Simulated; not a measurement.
# Geometry relaxation of Cd3I (part 2 of 2)

Continued. System: Cd3I (4 atoms in the cell). Method: DFT PBE, scalar-relativistic, plane waves, PAW, no spin polarisation; cutoff 420 eV, 10×10×10 k-mesh, Gaussian smearing of 0.1 eV. The structure was made by swapping elements on the sites of another compound; it need not be a known phase. It belongs to a series of runs on one base structure; here: Cu3Pd type (P4/mmm, No. 123).

Geometry of the input (Å; fractional positions):
```
4.7942  0.0000  0.0000
0.0000  4.7942  0.0000
0.0000  0.0000  4.7449
Cd 0.0000  0.5000  0.5000
Cd 0.5000  0.0000  0.5000
Cd 0.5000  0.5000  0.0000
I  0.0000  0.0000  0.0000
```

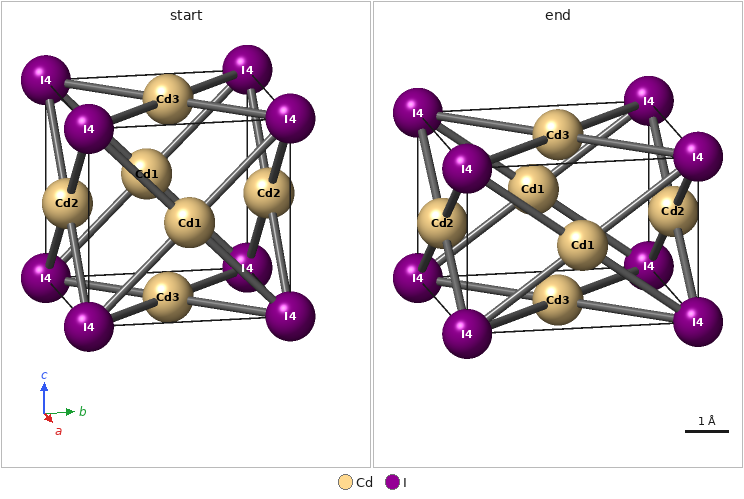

**Figure 1.** Before (left) and after (right) the relaxation, at one scale (ball-and-stick view of the cell of the calculation, seen slightly off an axis). The atoms keep their places relative to the cell (all moves are under 0.005 Å). The drawn cell changes as follows: a = b 4.794 → 5.494 Å (+14.6 %), c 4.745 → 3.964 Å (−16.5 %); the volume changes by +9.7 %. Distances before and after: Cd3–I4 3.390 → 3.885 Å, Cd1–I4 3.373 → 3.387 Å. Among the angles that change: I4–Cd1–I4 89.4° → 71.6°, I4–Cd1–I4 90.6° → 108.4°. The space group stays P4/mmm (No. 123). After 12 geometry steps the energy has fallen by 65.4 meV per atom. All forces vanish by symmetry, so only the cell relaxes. The pressure goes from 2.64 to 0.00 GPa. The energy change given includes the shifts at the re-selections in mid-walk, which come without any move. A last SCF at the same geometry on a re-selected plane-wave basis shifts the energy by −0.1 meV per atom. (Atoms are counted from 1 in the order of the input.)

```
basis re-selected at this cell: Δ(F+E_penalty+E_count) = -3.888e-4 eV, ΔP = -0.002 GPa vs the last step (what re-selecting the basis moved, of the pressure what is left beyond the Pulay correction that the steps carried, after the strain that the cell walked since its last selection, with what the two solves' SCF thresholds leave and, on support functions, any second-order correction that the steps lacked; it is no measure of the basis error at this ecutwfc). This SCF's stress stands 5.39e-3 GPa from its target on what of the cell is left free (relax.cell.stress_tol is 5.00e-2 GPa) and its largest allowed force component is 3.82e-28 eV/Å (relax.f_tol is 1.00e-2 eV/Å): within both
SCF converged after 5 iterations
Free energy (F): -32275.954995 eV
Harris-Foulkes:  -32275.954995 eV  (|F-HF|=1.46e-11)
Internal energy: -32275.945997 eV  (E = F + TS)
E sigma→0 (E₀):  -32275.950496 eV
Entropy (-TS):   -0.008998 eV (-2.250 meV/atom)
Fermi energy:    9.573021 eV
--- Per-component energies (eV) ---
  E_band       = -1773.361801
  E_kinetic    = 1703.585700
  E_local      = -11968.983027  (includes V_loc(G=0)·N_el)
  E_nonlocal   = 5.738126
  E_hartree    = 5656.731993
  E_xc         = -656.709508
  E_vxc        = -791.137017  (∫ρ·V_xc dr)
  E_paw        = -17064.650713  (= ΣΔE_a)
  E_vpaw       = -2036.029670  (= ΣTr[D̂ρ^β])
  E_aug_tail   = 0.000030  (compensation charges beyond the density's cutoff)
  E_ewald      = -9951.658599
  E_smearing   = -0.008998  (= −TS)
  E_closure    = 0.000000  (closes the sum)
  Σ components = -32275.954995   (vs F -32275.954995, Δ=0.00e0)
--- Forces (eV/Å), atoms counted from 1 ---
  atom   1  Cd    -0.00000000     0.00000000     0.00000000
  atom   2  Cd    -0.00000000     0.00000000     0.00000000
  atom   3  Cd     0.00000000    -0.00000000    -0.00000000
  atom   4  I      0.00000000     0.00000000     0.00000000
  max |Σ_I F_I| component: 1.35e-27 eV/Å
--- Stress (GPa, compression-positive) ---
       -0.001503      -0.000000       0.000000
       -0.000000      -0.001503       0.000000
        0.000000       0.000000       0.005386
  P = ⅓ Tr σ = 0.0008 GPa (0.008 kbar)
--- Band table (eV; the first three rows and the last of 126) ---
  k-point 0: bands = ["-92.8019", "-92.6826", "-92.6825", "-53.8636", "-53.8636", "-53.8460", "-53.7487", "-53.7487", "-53.7434", "-53.7433", "-53.7334", "-53.7334", "-35.8649", "-35.8637", "-35.8315", "-35.8315", "-35.8224", "-3.6875", "1.0539", "1.0907", "1.0907", "1.1067", "1.1229", "1.3207", "1.4334", "1.4752", "1.4752", "1.5116", "1.5405", "1.5961", "1.6338", "1.7325", "1.7325", "4.6419", "5.7843", "5.7843", "7.6728", "8.1644", "11.0462", "11.0462", "11.1653", "14.1716", "15.1526", "15.4436", "16.1880", "16.1880", "16.9846"]
  k-point 1: bands = ["-92.8019", "-92.6826", "-92.6825", "-53.8635", "-53.8635", "-53.8461", "-53.7487", "-53.7487", "-53.7434", "-53.7434", "-53.7334", "-53.7334", "-35.8649", "-35.8637", "-35.8315", "-35.8315", "-35.8223", "-3.6510", "1.0770", "1.0970", "1.0970", "1.1226", "1.1331", "1.3252", "1.4440", "1.4597", "1.4597", "1.5030", "1.5393", "1.5965", "1.6273", "1.7047", "1.7047", "4.6537", "5.8792", "5.8792", "7.4000", "8.2448", "11.1380", "11.1380", "11.3017", "13.5583", "15.5038", "15.5038", "15.5052", "15.6232", "16.0694"]
  k-point 2: bands = ["-92.8019", "-92.6826", "-92.6825", "-53.8635", "-53.8635", "-53.8462", "-53.7487", "-53.7487", "-53.7435", "-53.7435", "-53.7333", "-53.7333", "-35.8649", "-35.8637", "-35.8316", "-35.8316", "-35.8219", "-3.5514", "1.1168", "1.1168", "1.1406", "1.1626", "1.1651", "1.3286", "1.4196", "1.4196", "1.4721", "1.4778", "1.5352", "1.5974", "1.6092", "1.6311", "1.6311", "4.6548", "6.1419", "6.1419", "6.9218", "8.4891", "11.0870", "11.3678", "11.3678", "13.0147", "14.4220", "14.4220", "14.5523", "15.6871", "16.6476"]
  k-point 125: bands = ["-92.8019", "-92.6825", "-92.6825", "-53.8635", "-53.8635", "-53.8466", "-53.7490", "-53.7484", "-53.7438", "-53.7438", "-53.7337", "-53.7330", "-35.8649", "-35.8637", "-35.8319", "-35.8319", "-35.8208", "-3.2788", "1.0329", "1.0413", "1.0413", "1.1999", "1.3078", "1.3995", "1.3995", "1.4437", "1.4856", "1.5811", "1.5811", "1.6051", "1.6532", "1.6532", "1.7468", "5.0807", "5.8565", "5.8565", "8.0376", "8.0376", "8.2413", "8.6454", "12.2851", "12.2851", "15.1220", "17.1725", "17.3357", "17.3722", "18.0886"]
--- Relaxed structure (13 steps of the walk, 13 accepted, 2 SCFs on fresh bases) ---
  F+E_penalty+E_count = -32275.95499534 eV   max|allowed force component| = 3.816e-28 eV/Å   (the final SCF, on the basis selected at the relaxed cell)
  cell:  # Å, volume = 119.6273 Å³
    - [5.493751388724588, 1.8721812071834914e-34, 0.0]
    - [1.8721812071834914e-34, 5.493751388724588, 0.0]
    - [0.0, 0.0, 3.963621387168883]
  atoms:
    - { symbol: Cd, position: [2.2600577962710636e-35, 0.5, 0.5000000000000001] }
    - { symbol: Cd, position: [0.5, -4.283505256398752e-36, 0.5000000000000001] }
    - { symbol: Cd, position: [0.5, 0.5, 0.0] }
    - { symbol: I, position: [3.1756049415139326e-35, -1.0001384053148541e-35, 0.0] }
```

**Trajectory as extended XYZ (Å, eV, eV/Å), 15 frames, from step=1 to step=15**
```
4
Lattice="4.7942 0.0000 0.0000 0.0000 4.7942 0.0000 0.0000 0.0000 4.7449" Properties=species:S:1:pos:R:3:forces:R:3 step=1 energy=-32275.69299 pressure_GPa=2.64
Cd    0.0000    2.3971    2.3725    0.0000   0.0000   0.0000
Cd    2.3971    0.0000    2.3725    0.0000   0.0000   0.0000
Cd    2.3971    2.3971    0.0000    0.0000   0.0000   0.0000
I     0.0000    0.0000    0.0000    0.0000   0.0000   0.0000
4
Lattice="4.9091 0.0000 0.0000 0.0000 4.9091 0.0000 0.0000 0.0000 4.8394" Properties=species:S:1:pos:R:3:forces:R:3 step=2 energy=-32275.76714 pressure_GPa=0.70
Cd    0.0000    2.4545    2.4197    0.0000   0.0000   0.0000
Cd    2.4545    0.0000    2.4197    0.0000   0.0000   0.0000
Cd    2.4545    2.4545    0.0000    0.0000   0.0000   0.0000
I     0.0000    0.0000    0.0000    0.0000   0.0000   0.0000
4
Lattice="4.9671 0.0000 0.0000 0.0000 4.9671 0.0000 0.0000 0.0000 4.8511" Properties=species:S:1:pos:R:3:forces:R:3 step=3 energy=-32275.77607 pressure_GPa=0.11
Cd    0.0000    2.4835    2.4255    0.0000   0.0000   0.0000
Cd    2.4835    0.0000    2.4255    0.0000   0.0000   0.0000
Cd    2.4835    2.4835    0.0000    0.0000   0.0000   0.0000
I     0.0000    0.0000    0.0000    0.0000   0.0000   0.0000
4
Lattice="5.0308 0.0000 0.0000 0.0000 5.0308 0.0000 0.0000 0.0000 4.8095" Properties=species:S:1:pos:R:3:forces:R:3 step=4 energy=-32275.78418 pressure_GPa=-0.24
Cd    0.0000    2.5154    2.4047    0.0000   0.0000   0.0000
Cd    2.5154    0.0000    2.4047    0.0000   0.0000   0.0000
Cd    2.5154    2.5154    0.0000    0.0000   0.0000   0.0000
I     0.0000    0.0000    0.0000    0.0000   0.0000   0.0000
4
Lattice="5.0963 0.0000 0.0000 0.0000 5.0963 0.0000 0.0000 0.0000 4.7293" Properties=species:S:1:pos:R:3:forces:R:3 step=5 energy=-32275.80383 pressure_GPa=-0.43
Cd    0.0000    2.5481    2.3647    0.0000   0.0000   0.0000
Cd    2.5481    0.0000    2.3647    0.0000   0.0000   0.0000
Cd    2.5481    2.5481    0.0000    0.0000   0.0000   0.0000
I     0.0000    0.0000    0.0000    0.0000   0.0000   0.0000
4
Lattice="5.2185 0.0000 0.0000 0.0000 5.2185 0.0000 0.0000 0.0000 4.5007" Properties=species:S:1:pos:R:3:forces:R:3 step=6 energy=-32275.86657 pressure_GPa=-0.45
Cd    0.0000    2.6092    2.2503    0.0000   0.0000   0.0000
Cd    2.6092    0.0000    2.2503    0.0000   0.0000   0.0000
Cd    2.6092    2.6092    0.0000    0.0000   0.0000   0.0000
I     0.0000    0.0000    0.0000    0.0000   0.0000   0.0000
4
Lattice="5.2940 0.0000 0.0000 0.0000 5.2940 0.0000 0.0000 0.0000 4.2746" Properties=species:S:1:pos:R:3:forces:R:3 step=7 energy=-32275.91146 pressure_GPa=-0.05
Cd    0.0000    2.6470    2.1373    0.0000   0.0000   0.0000
Cd    2.6470    0.0000    2.1373    0.0000   0.0000   0.0000
Cd    2.6470    2.6470    0.0000    0.0000   0.0000   0.0000
I     0.0000    0.0000    0.0000    0.0000   0.0000   0.0000
4
Lattice="5.4173 0.0000 0.0000 0.0000 5.4173 0.0000 0.0000 0.0000 4.0439" Properties=species:S:1:pos:R:3:forces:R:3 step=8 energy=-32275.93223 pressure_GPa=-0.11
Cd    0.0000    2.7087    2.0220    0.0000   0.0000   0.0000
Cd    2.7087    0.0000    2.0220    0.0000   0.0000   0.0000
Cd    2.7087    2.7087    0.0000    0.0000   0.0000   0.0000
I     0.0000    0.0000    0.0000    0.0000   0.0000   0.0000
4
Lattice="5.4143 0.0000 0.0000 0.0000 5.4143 0.0000 0.0000 0.0000 4.0092" Properties=species:S:1:pos:R:3:forces:R:3 step=9 energy=-32275.93260 pressure_GPa=0.11
Cd    0.0000    2.7072    2.0046    0.0000   0.0000   0.0000
Cd    2.7072    0.0000    2.0046    0.0000   0.0000   0.0000
Cd    2.7072    2.7072    0.0000    0.0000   0.0000   0.0000
I     0.0000    0.0000    0.0000    0.0000   0.0000   0.0000
4
Lattice="5.4175 0.0000 0.0000 0.0000 5.4175 0.0000 0.0000 0.0000 4.0218" Properties=species:S:1:pos:R:3:forces:R:3 step=10 energy=-32275.93266 pressure_GPa=0.00
Cd    0.0000    2.7088    2.0109    0.0000   0.0000   0.0000
Cd    2.7088    0.0000    2.0109    0.0000   0.0000   0.0000
Cd    2.7088    2.7088    0.0000    0.0000   0.0000   0.0000
I     0.0000    0.0000    0.0000    0.0000   0.0000   0.0000
4
Lattice="5.4175 0.0000 0.0000 0.0000 5.4175 0.0000 0.0000 0.0000 4.0218" Properties=species:S:1:pos:R:3:forces:R:3 step=11 energy=-32275.94944 pressure_GPa=0.35
Cd    0.0000    2.7088    2.0109    0.0000   0.0000   0.0000
Cd    2.7088    0.0000    2.0109    0.0000   0.0000   0.0000
Cd    2.7088    2.7088    0.0000    0.0000   0.0000   0.0000
I     0.0000    0.0000    0.0000    0.0000   0.0000   0.0000
4
Lattice="5.5113 0.0000 0.0000 0.0000 5.5113 0.0000 0.0000 0.0000 3.9167" Properties=species:S:1:pos:R:3:forces:R:3 step=12 energy=-32275.95338 pressure_GPa=0.10
Cd    0.0000    2.7556    1.9583    0.0000   0.0000   0.0000
Cd    2.7556    0.0000    1.9583    0.0000   0.0000   0.0000
Cd    2.7556    2.7556    0.0000    0.0000   0.0000   0.0000
I     0.0000    0.0000    0.0000    0.0000   0.0000   0.0000
4
Lattice="5.4946 0.0000 0.0000 0.0000 5.4946 0.0000 0.0000 0.0000 3.9556" Properties=species:S:1:pos:R:3:forces:R:3 step=13 energy=-32275.95461 pressure_GPa=0.04
Cd    0.0000    2.7473    1.9778    0.0000   0.0000   0.0000
Cd    2.7473    0.0000    1.9778    0.0000   0.0000   0.0000
Cd    2.7473    2.7473    0.0000    0.0000   0.0000   0.0000
I     0.0000    0.0000    0.0000    0.0000   0.0000   0.0000
4
Lattice="5.4938 0.0000 0.0000 0.0000 5.4938 0.0000 0.0000 0.0000 3.9636" Properties=species:S:1:pos:R:3:forces:R:3 step=14 energy=-32275.95461 pressure_GPa=0.00
Cd    0.0000    2.7469    1.9818    0.0000   0.0000   0.0000
Cd    2.7469    0.0000    1.9818    0.0000   0.0000   0.0000
Cd    2.7469    2.7469    0.0000    0.0000   0.0000   0.0000
I     0.0000    0.0000    0.0000    0.0000   0.0000   0.0000
4
Lattice="5.4938 0.0000 0.0000 0.0000 5.4938 0.0000 0.0000 0.0000 3.9636" Properties=species:S:1:pos:R:3:forces:R:3 step=15 energy=-32275.95500 pressure_GPa=0.00
Cd    0.0000    2.7469    1.9818    0.0000   0.0000   0.0000
Cd    2.7469    0.0000    1.9818    0.0000   0.0000   0.0000
Cd    2.7469    2.7469    0.0000    0.0000   0.0000   0.0000
I     0.0000    0.0000    0.0000    0.0000   0.0000   0.0000
```

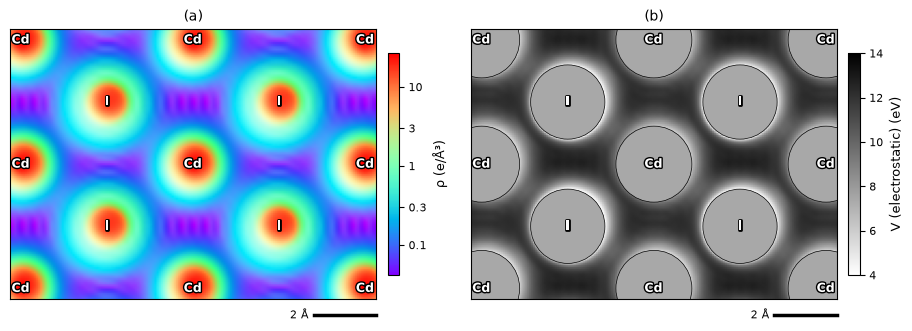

**Figure 2.** (a) valence charge density (pseudo); (b) electrostatic potential (local pseudopotential plus Hartree) felt by an electron on the (100) plane of the conventional cell. Grey discs, where drawn, cover atomic cores. Atoms in the plane: Cd and I. Cd–I (3.39 Å): the density is about 0.13 e/Å³ at the midpoint. Away from the nuclei the density in this plane falls to 0.04 e/Å³ at its lowest. Outside the cores the potential energy rises away from the atoms and is highest about 2.0 Å from the nearest atoms; outside the discs it spans about 9 eV, and its zero is arbitrary. The fields are those of the smooth PAW valence density.

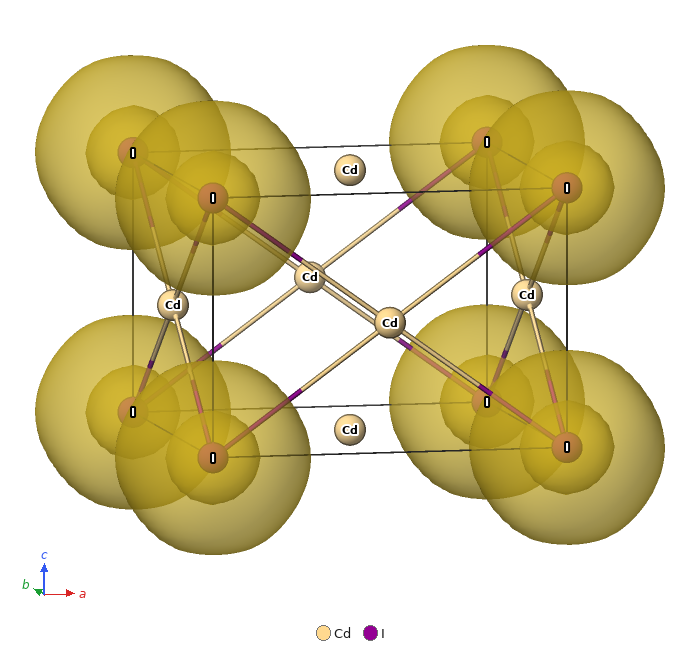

**Figure 3.** Isosurface of the ELF at 0.55 (yellow), seen slightly off an axis. Core shells and regions of very low density are left out. Sticks mark near contacts. The outline is the cell set on symmetry axes. Along the contacts the grid gives the following. Cd–I (3.39 Å): the ELF peaks at about 0.70 in the valence shell of I, 1.2 Å from its nucleus, and drops to about 0.15 between the two atoms (a polar contact without a shared pair, in a metal).

**Summary**

- outcome: converged
- space group (tolerance 0.01 Å): P4/mmm (123)
- electrons treated: 77
- free energy: −32275.9550 eV
- Fermi energy: 9.573 eV
- gap on the k-point mesh: none (metallic)
- pressure: 0.00 GPa
- final volume: 119.63 Å³
- largest force (length of the vector) at the end: under 0.001 eV/Å
- final cell: a = 5.494 Å, b = 5.494 Å, c = 3.964 Å, α = 90.00°, β = 90.00°, γ = 90.00°
- wall time: 7.8 min
- peak memory: 0.76 GiB

**Notes**

The cell holds an odd number of electrons but the run has no spin polarisation.

Hardware: one thread of Intel Xeon Platinum 8488C (Sapphire Rapids). The host was shared, and the program was a development build.
